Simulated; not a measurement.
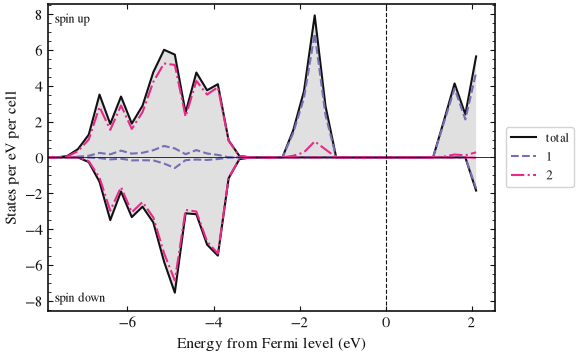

Density of states. Energies are counted from the Fermi level. The partial curves are projected on Löwdin-orthogonalised atomic shells. Spin-down states are drawn negative.

The material is TiCl₂, space group P4_2/mnm (No. 136), 6 atoms in the cell.

Level of theory: DFT with PBE, PAW plane waves, Ueff = 3.14 eV on Ti d, spin-polarised, 4×4×6 k mesh, Fermi-Dirac smearing of 0.09 eV.

### Assign each number in the legend. The candidates: Cl 3p, Ti 3d.

1 is Ti 3d; 2 is Cl 3p.

### Metal or insulator, going by the density of states?

There is a gap; over the k points computed it is 2.59 eV.

The structure was built from a prototype or by substitution, so it need not be a known phase.

Timing: the run behind this (6 atoms in its input) took 57 s of wall time on one thread (processor not recorded). The program was a development build.
